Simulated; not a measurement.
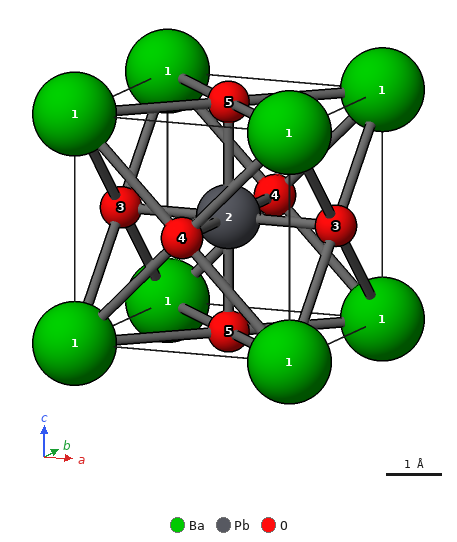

Fig. 1: The input geometry (ball-and-stick view of the cell of the calculation, seen slightly off an axis; atoms are numbered from 1 in the order of the input).

**BaPbO3: geometry relaxation**

System: BaPbO3 (5 atoms in the cell).
Method: DFT, r2SCAN+rVV10, plane waves, PAW, no spin polarisation.

The structure was built on a prototype by a generator; it need not be a known phase. The geometry comes from this level: PBEsol. Figures and captions count atoms from 1; the log counts them from 0 in places.

Input file:
```yaml
crystal:
  lattice:
    - [4.2810458112, 0.0, 0.0]
    - [0.0, 4.2810458112, 0.0]
    - [0.0, 0.0, 4.2810458112]
  atoms:
    - { symbol: Ba, position: [0.0, 0.0, 0.0] }
    - { symbol: Pb, position: [0.5, 0.5, 0.5] }
    - { symbol: O, position: [0.0, 0.5, 0.5] }
    - { symbol: O, position: [0.5, 0.0, 0.5] }
    - { symbol: O, position: [0.5, 0.5, 0.0] }
kpoints:
  mp_grid: { grid: [6, 6, 6] }
hamiltonian:
  xc: r2scan
  dispersion: rvv10
scf:
  occupations: { method: fermi_dirac, width: 0.03 }
relax:
  f_tol: 0.01
  cell: {}
  max_steps: 120
```

Command:
```bash
dft run input.yaml --threads 2 --pin off --max-ram 2211MiB --backend cpu --events-out ev --progress --plain --runs-dir out
```

Output:
```
Engine: dft, aarch64-unknown-linux-gnu
Pseudopotentials: kind: paw
Pseudopotential: Ba, paw, valence charge 10, recommended cutoff 500 eV (meta_gga), Ba.paw
Pseudopotential: Pb, paw, valence charge 14, recommended cutoff 500 eV (meta_gga), Pb.paw
Pseudopotential: O, paw, valence charge 6, recommended cutoff 500 eV (meta_gga), O.paw
Functional definition: r2SCAN+rVV10
  parameter k0 = 0.174
  parameter k1 = 0.065
  parameter a1 = 4.9479
  exchange = r2scan_x(k0 = k0, k1 = k1, a1 = a1)
  correlation = r2scan_c + rvv10(11.95, 0.0093)
Crystal: 5 atoms, lattice volume = 78.460 Å³
Basis set: ecut = 500 eV, 1935 PW (Γ), exchange–correlation on 144×144×144 points (64 copies of the dense FFT grid, shifted against one another)
Bands: 26, of which v1, the nominal top of the filled ones, is band 21 counted from 1 (20 counted from 0)
Symmetry: 48 space group operations
Space group: Pm-3m (ITA 221), of the structure as read, at distance tolerance 4.3e-5 Å
k-points: 20 of 216
Non-local potential: Ba, projectors of the file, l = 0: 3, l = 1: 2, l = 2: 2, l = 3: 2
Non-local potential: Pb, projectors of the file, l = 0: 2, l = 1: 2, l = 2: 2, l = 3: 2
Non-local potential: O, projectors of the file, l = 0: 2, l = 1: 2, l = 2: 1
PAW form: soft (Blöchl's): semilocal exchange-correlation on the pseudo side does not see the compensation charge
rVV10 density: all electrons in the spheres
PAW frozen core: Ba, regenerated for the run's functional (the file was generated under x = pbe(κ = 0.804, μ = 0.2195149727645171), c = pbe(β = 0.06672455060314922))
PAW frozen core: Pb, regenerated for the run's functional (the file was generated under x = pbe(κ = 0.804, μ = 0.2195149727645171), c = pbe(β = 0.06672455060314922))
PAW frozen core: O, regenerated for the run's functional (the file was generated under x = pbe(κ = 0.804, μ = 0.2195149727645171), c = pbe(β = 0.06672455060314922))
PAW one-centre angular grid: Ba, 302 points (default); XC on 160 Gauss nodes
PAW one-centre angular grid: Pb, 590 points (default); XC on 160 Gauss nodes
PAW one-centre angular grid: O, 302 points (default); XC on 160 Gauss nodes
Initial density: superposition of atomic densities (neutral atoms: chi_scale 0, normalization atom), corrected by the library's trained network
Initial wavefunctions: pseudopotential atomic-orbital guess
Functional: x = r2scan, c = r2scan + rvv10(b = 11.95, C = 0.0093); τ floored in thin density (d = 2e-4 eV/Å³)
SCF iter   1: F=—  HF=-19586.512660 eV  |F-HF|=—  |Δ(HF+E_count)|=         —  Δρ=9.07e-3  dr2=5.26e-2  dr2_τ=1.44e-1  ethr=1.77e-3  ⟨swp⟩=9.8  Hψ=3281  notcnv=0
preconditioner: auto → Resta (q_TF=auto, 2.458 Å⁻¹)  ε∞=3.7  [insulator: Δε(μ)=0.418 eV  Ē_g=16.667 eV  σ=0.030 eV  W_gap=0.93  n_scr=18 (ndim 8)  ℏωp=27.2 eV  f_vac=0.001  D(μ)=0.29/eV (n_scr^D=0)  ε∞_Penn≈3.7]
SCF iter   2: F=—  HF=-19586.618685 eV  |F-HF|=—  |Δ(HF+E_count)|=   1.06e-1  Δρ=5.20e-3  dr2=1.31e-2  dr2_τ=9.16e-4  ethr=1.25e-4  ⟨swp⟩=3.3  Hψ=1253  notcnv=0  defer=18
SCF iter   3: F=—  HF=-19586.615211 eV  |F-HF|=—  |Δ(HF+E_count)|=   3.47e-3  Δρ=8.13e-4  dr2=6.08e-4  dr2_τ=1.46e-4  ethr=3.11e-5  ⟨swp⟩=2.8  Hψ=1010  notcnv=0  defer=18
SCF iter   4: F=—  HF=-19586.615202 eV  |F-HF|=—  |Δ(HF+E_count)|=   9.44e-6  Δρ=4.18e-4  dr2=8.49e-5  dr2_τ=1.38e-5  ethr=1.45e-6  ⟨swp⟩=2.2  Hψ=916  notcnv=0  defer=18
SCF iter   5: F=—  HF=-19586.615218 eV  |F-HF|=—  |Δ(HF+E_count)|=   1.66e-5  Δρ=9.19e-5  dr2=6.70e-6  dr2_τ=7.87e-7  ethr=2.02e-7  ⟨swp⟩=3.1  Hψ=996  notcnv=0  defer=18
SCF iter   6: F=—  HF=-19586.615220 eV  |F-HF|=—  |Δ(HF+E_count)|=   1.27e-6  Δρ=2.66e-5  dr2=6.10e-7  dr2_τ=2.25e-8  ethr=1.60e-8  ⟨swp⟩=2.7  Hψ=963  notcnv=0  defer=18
SCF iter   7: F=-19586.615220 eV  HF=-19586.615220 eV  |F-HF|=1.05e-8  |Δ(HF+E_count)|=   4.30e-8  Δρ=4.70e-6  dr2=2.38e-8  dr2_τ=9.91e-10  ethr=2.38e-10  ⟨swp⟩=5.6  Hψ=2100  notcnv=0
SCF 1 converged in 7 iterations: F = -19586.615220 eV  dr2 = 2.38e-8
  greatest PAW one-centre occupation: 0.985 electrons in one spin orbital (limit 2), on the Pb atom at site 1 (counted from 0), in its partial waves of l = 2
relax step   1: F+E_penalty+E_count = -19586.61521955 eV  Δ(F+E_penalty+E_count) = +0.000e0 eV  max|allowed force component| = 4.673e-29 eV/Å  Δτ_max = 0.0000 Å  P = -0.563 GPa  Ω = 78.460 Å³  (7 SCF iters, dr2 threshold 1.00e-7 eV, accepted)
Crystal: 5 atoms, lattice volume = 77.975 Å³
rVV10 density: all electrons in the spheres
Initial density: handed on by an earlier stage of this run
Initial wavefunctions: those handed on with the density
iter 1 solved again at ethr=4.15e-7 eV; its pass at ethr=3.10e-3 eV (dr2=1.74e-4 eV) is discarded
SCF iter   1: F=—  HF=-19586.614513 eV  |F-HF|=—  |Δ(HF+E_count)|=         —  Δρ=5.63e-4  dr2=1.80e-4  dr2_τ=9.56e-4  ethr=4.15e-7  ⟨swp⟩=2.9  Hψ=3353  notcnv=0
automatic band count: iteration 1 solves 25 bands in place of 26: the levels show a gap, and the empty bands left out lie too high to hold charge; the band table lists the bands solved (type scf.n_extra_bands for more)
preconditioner: auto → Resta (q_TF=auto, 2.461 Å⁻¹)  ε∞=3.8  [insulator: Δε(μ)=0.436 eV  Ē_g=16.244 eV  σ=0.030 eV  W_gap=0.93  n_scr=18 (ndim 8)  ℏωp=27.3 eV  f_vac=0.001  D(μ)=0.29/eV (n_scr^D=0)  ε∞_Penn≈3.8]
SCF iter   2: F=—  HF=-19586.615885 eV  |F-HF|=—  |Δ(HF+E_count)|=   1.37e-3  Δρ=3.37e-4  dr2=6.79e-5  dr2_τ=1.91e-6  ethr=4.15e-7  ⟨swp⟩=2.0  Hψ=965  notcnv=0
SCF iter   3: F=—  HF=-19586.615879 eV  |F-HF|=—  |Δ(HF+E_count)|=   6.64e-6  Δρ=7.11e-5  dr2=4.26e-6  dr2_τ=4.37e-7  ethr=1.62e-7  ⟨swp⟩=2.1  Hψ=718  notcnv=0
SCF iter   4: F=—  HF=-19586.615880 eV  |F-HF|=—  |Δ(HF+E_count)|=   1.03e-6  Δρ=4.47e-5  dr2=1.77e-6  dr2_τ=1.25e-7  ethr=1.02e-8  ⟨swp⟩=3.0  Hψ=1045  notcnv=0
SCF iter   5: F=-19586.615879 eV  HF=-19586.615880 eV  |F-HF|=3.70e-8  |Δ(HF+E_count)|=   2.87e-7  Δρ=1.04e-5  dr2=1.02e-7  dr2_τ=1.77e-8  ethr=1.19e-9  ⟨swp⟩=4.2  Hψ=2244  notcnv=0
SCF 2 converged in 5 iterations: F = -19586.615879 eV  dr2 = 1.02e-7
relax step   2: F+E_penalty+E_count = -19586.61587947 eV  Δ(F+E_penalty+E_count) = -6.599e-4 eV  max|allowed force component| = 1.569e-28 eV/Å  Δτ_max = 0.0000 Å  P = +0.216 GPa  Ω = 77.975 Å³  energy of the carried Pulay correction = +1.249e-4 eV  (5 SCF iters, dr2 threshold 5.00e-7 eV, accepted)
Crystal: 5 atoms, lattice volume = 78.109 Å³
rVV10 density: all electrons in the spheres
iter 1 solved again at ethr=3.08e-8 eV; its pass at ethr=3.10e-3 eV (dr2=1.29e-5 eV) is discarded
SCF iter   1: F=—  HF=-19586.615829 eV  |F-HF|=—  |Δ(HF+E_count)|=         —  Δρ=1.57e-4  dr2=1.38e-5  dr2_τ=7.40e-5  ethr=3.08e-8  ⟨swp⟩=3.1  Hψ=3358  notcnv=0
automatic band count: iteration 1 solves 25 bands in place of 26: the levels show a gap, and the empty bands left out lie too high to hold charge; the band table lists the bands solved (type scf.n_extra_bands for more)
preconditioner: auto → Resta (q_TF=auto, 2.460 Å⁻¹)  ε∞=3.8  [insulator: Δε(μ)=0.434 eV  Ē_g=16.230 eV  σ=0.030 eV  W_gap=0.93  n_scr=18 (ndim 8)  ℏωp=27.2 eV  f_vac=0.001  D(μ)=0.29/eV (n_scr^D=0)  ε∞_Penn≈3.8]
SCF iter   2: F=—  HF=-19586.615934 eV  |F-HF|=—  |Δ(HF+E_count)|=   1.05e-4  Δρ=9.08e-5  dr2=4.61e-6  dr2_τ=1.56e-7  ethr=3.08e-8  ⟨swp⟩=2.0  Hψ=921  notcnv=0
SCF iter   3: F=—  HF=-19586.615933 eV  |F-HF|=—  |Δ(HF+E_count)|=   4.72e-7  Δρ=1.83e-5  dr2=2.82e-7  dr2_τ=3.11e-8  ethr=1.10e-8  ⟨swp⟩=2.1  Hψ=698  notcnv=0
SCF iter   4: F=-19586.615933 eV  HF=-19586.615933 eV  |F-HF|=6.00e-8  |Δ(HF+E_count)|=   6.27e-8  Δρ=1.10e-5  dr2=1.12e-7  dr2_τ=6.37e-9  ethr=2.76e-10  ⟨swp⟩=5.7  Hψ=2081  notcnv=0
SCF 3 converged in 4 iterations: F = -19586.615933 eV  dr2 = 1.12e-7
relax step   3: F+E_penalty+E_count = -19586.61593316 eV  Δ(F+E_penalty+E_count) = -5.369e-5 eV  max|allowed force component| = 5.897e-30 eV/Å  Δτ_max = 0.0000 Å  P = -0.003 GPa  Ω = 78.109 Å³  energy of the carried Pulay correction = +9.042e-5 eV  (4 SCF iters, dr2 threshold 1.16e-7 eV, accepted)
rVV10 density: all electrons in the spheres
Initial wavefunctions: pseudopotential atomic-orbital guess (no wavefunctions were taken with the density)
iter 1 solved again at ethr=7.50e-7 eV; its pass at ethr=3.10e-3 eV (dr2=3.15e-4 eV) is discarded
SCF iter   1: F=—  HF=-19586.615847 eV  |F-HF|=—  |Δ(HF+E_count)|=         —  Δρ=1.77e-5  dr2=1.95e-7  dr2_τ=2.52e-8  ethr=7.50e-7  ⟨swp⟩=3.1  Hψ=4671  notcnv=0
eigensolver tolerance schedule: the retry pair's looser diagonalisation over-reported the residual by 1612.91 of it (diagonalisation noise at 0.64 of the residual, at the tolerance the schedule requests for it); recorded, not acted on — ethr = c·dr2/N_el stays at c = 1.0e-1
preconditioner: auto → Resta (q_TF=auto, 2.460 Å⁻¹)  ε∞=3.7  [insulator: Δε(μ)=0.433 eV  Ē_g=16.607 eV  σ=0.030 eV  W_gap=0.93  n_scr=18 (ndim 8)  ℏωp=27.2 eV  f_vac=0.001  D(μ)=0.29/eV (n_scr^D=0)  ε∞_Penn≈3.7]
SCF iter   2: F=—  HF=-19586.615852 eV  |F-HF|=—  |Δ(HF+E_count)|=   5.07e-6  Δρ=8.20e-6  dr2=3.30e-8  dr2_τ=1.23e-8  ethr=4.65e-10  ⟨swp⟩=3.9  Hψ=1190  notcnv=0
SCF iter   3: F=—  HF=-19586.615852 eV  |F-HF|=—  |Δ(HF+E_count)|=   5.91e-9  Δρ=4.01e-6  dr2=9.92e-9  dr2_τ=1.70e-9  ethr=7.85e-11  ⟨swp⟩=2.1  Hψ=711  notcnv=0
SCF iter   4: F=—  HF=-19586.615852 eV  |F-HF|=—  |Δ(HF+E_count)|=   3.77e-9  Δρ=2.05e-6  dr2=2.66e-9  dr2_τ=3.45e-10  ethr=2.36e-11  ⟨swp⟩=2.3  Hψ=934  notcnv=0
SCF iter   5: F=—  HF=-19586.615852 eV  |F-HF|=—  |Δ(HF+E_count)|=  8.29e-10  Δρ=7.49e-7  dr2=3.96e-10  dr2_τ=2.05e-11  ethr=6.32e-12  ⟨swp⟩=2.9  Hψ=976  notcnv=0
SCF iter   6: F=-19586.615852 eV  HF=-19586.615852 eV  |F-HF|=7.28e-12  |Δ(HF+E_count)|=  5.09e-11  Δρ=2.37e-7  dr2=3.95e-11  dr2_τ=1.08e-12  ethr=1.00e-12  ⟨swp⟩=4.5  Hψ=2422  notcnv=0
SCF 4 converged in 6 iterations: F = -19586.615852 eV  dr2 = 3.95e-11
relax step   4: F+E_penalty+E_count = -19586.61585180 eV  Δ(F+E_penalty+E_count) = +8.136e-5 eV  max|allowed force component| = 6.863e-30 eV/Å  Δτ_max = 0.0000 Å  P = -0.002 GPa  Ω = 78.109 Å³  stress off target by 1.98e-3 GPa  SCF on the basis re-selected at this cell (its energy is not comparable with the rows above)  (6 SCF iters)
```

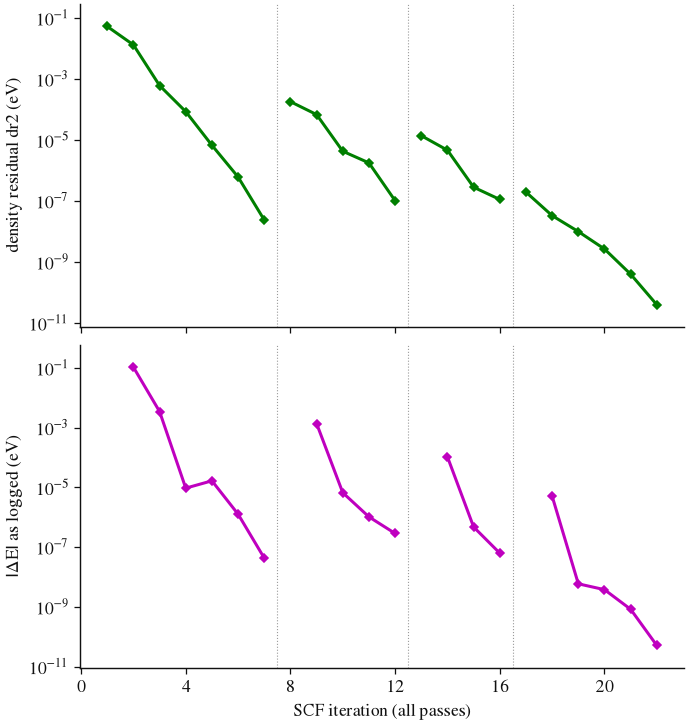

Fig. 2: Convergence of the self-consistent field: density residual dr2 and size of the energy change against the SCF iteration. The dotted lines part the SCF passes of the relaxation: geometry steps, rejected trials and re-solves on a re-selected basis. The passes take 7, 5, 4 and 6 iterations.

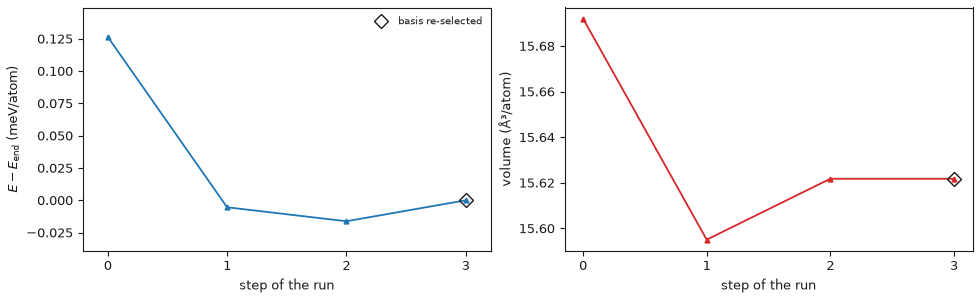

Fig. 3: Progress of the relaxation, step by step (the first geometry is step 0 here and step 1 in the log). The energy falls by 0.1 meV per atom in 2 geometry steps. All forces vanish by symmetry, so only the cell relaxes. Pressure: −0.56 GPa at the start and 0.00 GPa at the end. No atom moves by more than 0.005 Å relative to the cell. The volume changes by −0.4 %, with a = b = c 4.281 → 4.275 Å (−0.1 %). Among the contacts that change: Ba1–O3 3.027 → 3.023 Å. The space group stays Pm-3m (No. 221). A last SCF at the same geometry on a re-selected plane-wave basis shifts the energy by +0.0 meV per atom. (Atoms are counted from 1 in the order of the input.)

```
basis re-selected at this cell: Δ(F+E_penalty+E_count) = +8.136e-5 eV, ΔP = +0.001 GPa vs the last step (what re-selecting the basis moved, of the pressure what is left beyond the Pulay correction that the steps carried, after the strain that the cell walked since its last selection, with what the two solves' SCF thresholds leave and, on support functions, any second-order correction that the steps lacked; it is no measure of the basis error at this ecutwfc). This SCF's stress stands 1.98e-3 GPa from its target on what of the cell is left free (relax.cell.stress_tol is 5.00e-2 GPa) and its largest allowed force component is 6.86e-30 eV/Å (relax.f_tol is 1.00e-2 eV/Å): within both
SCF converged after 6 iterations
Free energy (F): -19586.615852 eV
Harris-Foulkes:  -19586.615852 eV  (|F-HF|=7.28e-12)
Internal energy: -19586.614797 eV  (E = F + TS)
E sigma→0 (E₀):  -19586.615324 eV
Entropy (-TS):   -0.001055 eV (-0.211 meV/atom)
Fermi energy:    9.132529 eV
--- Per-component energies (eV) ---
  E_band       = -38.264502
  E_kinetic    = 989.678101
  E_local      = -2338.881851  (includes V_loc(G=0)·N_el)
  E_nonlocal   = 555.537250
  E_hartree    = 917.192741
  E_xc         = -575.827531
  E_vxc        = -604.227755  (∫ρ·V_xc dr)
  E_paw        = -16179.812497  (= ΣΔE_a)
  E_vpaw       = -512.264589  (= ΣTr[D̂ρ^β])
  E_aug_tail   = 0.002280  (compensation charges beyond the density's cutoff)
  E_vtau       = 37.506682  (kinetic-family band-sum trace: ∫τ·v_τ [+ j·A + Jᵃ·Aᵃ] dr)
  E_ewald      = -2955.443386
  E_core_change = 0.940096  (= ΣΔE_core)
  E_smearing   = -0.001055  (= −TS)
  E_closure    = 0.000000  (closes the sum)
  Σ components = -19586.615852   (vs F -19586.615852, Δ=0.00e0)
--- Forces (eV/Å), atoms counted from 1 ---
  atom   1  Ba     0.00000000    -0.00000000    -0.00000000
  atom   2  Pb    -0.00000000     0.00000000     0.00000000
  atom   3  O     -0.00000000     0.00000000    -0.00000000
  atom   4  O      0.00000000     0.00000000     0.00000000
  atom   5  O     -0.00000000     0.00000000    -0.00000000
  max |Σ_I F_I| component: 7.76e-30 eV/Å
--- Stress (GPa, compression-positive) ---
       -0.001980      -0.000000      -0.000000
       -0.000000      -0.001980      -0.000000
       -0.000000      -0.000000      -0.001980
  P = ⅓ Tr σ = -0.0020 GPa (-0.020 kbar)
--- Relaxed structure (3 steps of the walk, 3 accepted, 1 SCFs on fresh bases) ---
  F+E_penalty+E_count = -19586.61585180 eV   max|allowed force component| = 6.863e-30 eV/Å   (the final SCF, on the basis selected at the relaxed cell)
  cell:  # Å, volume = 78.1089 Å³
    - [4.274646332178413, -1.0913603018194337e-33, 2.5679065925163143e-34]
    - [-1.0271626370065257e-33, 4.274646332178413, 4.81482486096809e-35]
    - [2.8888949165808538e-34, 4.81482486096809e-35, 4.274646332178413]
  atoms:
    - { symbol: Ba, position: [1.9213356189859625e-36, -2.694556053417863e-37, -3.5146383276631446e-37] }
    - { symbol: Pb, position: [0.5, 0.5, 0.5] }
    - { symbol: O, position: [-6.560658210471694e-37, 0.5, 0.5] }
    - { symbol: O, position: [0.5, 8.200822753362826e-38, 0.5] }
    - { symbol: O, position: [0.5, 0.5, 8.786595819157314e-38] }
```

Trajectory as extended XYZ (Å, eV, eV/Å), 4 frames, from step=1 to step=4:
```
5
Lattice="4.2810 0.0000 0.0000 0.0000 4.2810 0.0000 0.0000 0.0000 4.2810" Properties=species:S:1:pos:R:3:forces:R:3 step=1 energy=-19586.61522 pressure_GPa=-0.56
Ba    0.0000    0.0000    0.0000    0.0000   0.0000   0.0000
Pb    2.1405    2.1405    2.1405    0.0000   0.0000   0.0000
O     0.0000    2.1405    2.1405    0.0000   0.0000   0.0000
O     2.1405    0.0000    2.1405    0.0000   0.0000   0.0000
O     2.1405    2.1405    0.0000    0.0000   0.0000   0.0000
5
Lattice="4.2722 0.0000 0.0000 0.0000 4.2722 0.0000 0.0000 0.0000 4.2722" Properties=species:S:1:pos:R:3:forces:R:3 step=2 energy=-19586.61588 pressure_GPa=0.22
Ba    0.0000    0.0000    0.0000    0.0000   0.0000   0.0000
Pb    2.1361    2.1361    2.1361    0.0000   0.0000   0.0000
O     0.0000    2.1361    2.1361    0.0000   0.0000   0.0000
O     2.1361    0.0000    2.1361    0.0000   0.0000   0.0000
O     2.1361    2.1361    0.0000    0.0000   0.0000   0.0000
5
Lattice="4.2746 0.0000 0.0000 0.0000 4.2746 0.0000 0.0000 0.0000 4.2746" Properties=species:S:1:pos:R:3:forces:R:3 step=3 energy=-19586.61593 pressure_GPa=-0.00
Ba    0.0000    0.0000    0.0000    0.0000   0.0000   0.0000
Pb    2.1373    2.1373    2.1373    0.0000   0.0000   0.0000
O     0.0000    2.1373    2.1373    0.0000   0.0000   0.0000
O     2.1373    0.0000    2.1373    0.0000   0.0000   0.0000
O     2.1373    2.1373    0.0000    0.0000   0.0000   0.0000
5
Lattice="4.2746 0.0000 0.0000 0.0000 4.2746 0.0000 0.0000 0.0000 4.2746" Properties=species:S:1:pos:R:3:forces:R:3 step=4 energy=-19586.61585 pressure_GPa=-0.00
Ba    0.0000    0.0000    0.0000    0.0000   0.0000   0.0000
Pb    2.1373    2.1373    2.1373    0.0000   0.0000   0.0000
O     0.0000    2.1373    2.1373    0.0000   0.0000   0.0000
O     2.1373    0.0000    2.1373    0.0000   0.0000   0.0000
O     2.1373    2.1373    0.0000    0.0000   0.0000   0.0000
```

Summary:

- outcome: converged
- space group (tolerance 0.01 Å): Pm-3m (221)
- electrons treated: 42
- free energy: −19586.6159 eV
- Fermi energy: 9.133 eV
- pressure: 0.00 GPa
- final volume: 78.11 Å³
- largest force (length of the vector) at the end: under 0.001 eV/Å
- final cell: a = 4.275 Å, b = 4.275 Å, c = 4.275 Å, α = 90.00°, β = 90.00°, γ = 90.00°
- hardware: 2 threads of Arm Neoverse V1, 24 GiB of memory available, shared host
- wall time: 19 s (CPU time 37 s)
- peak memory: 0.62 GiB

Remarks:

Spin–orbit coupling is left out, which matters for Pb.
